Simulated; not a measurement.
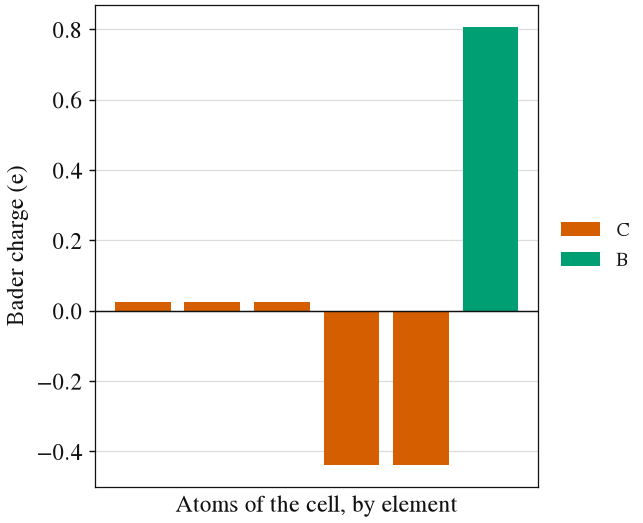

Bader charges of the atoms (positive: electrons lost).

The material is BC₅, space group P-62m (No. 189), 6 atoms in the cell; a = 3.35 Å, b = 3.35 Å, c = 6.87 Å, α = 90.00°, β = 90.00°, γ = 120.00°.

Method: DFT PBE, scalar-relativistic, plane waves, PAW, no spin polarisation, 12×12×6 k mesh.

### What are the charges by element?

The Bader charges are B +0.81 e and C from −0.44 to +0.02 e. Electrons move from B to C, 0.8 e a cell.

### Are all C atoms alike?

The charges of the C atoms differ by up to 0.46 e, so they sit on unlike sites.

The structure is an invented one, so it need not be a known or stable phase.

Run time: the PBE single point behind this (6 atoms in its input) took 71 s on one thread of Arm Neoverse V2, with a peak memory of 0.4 GiB. The host was shared, and the program was a development build.
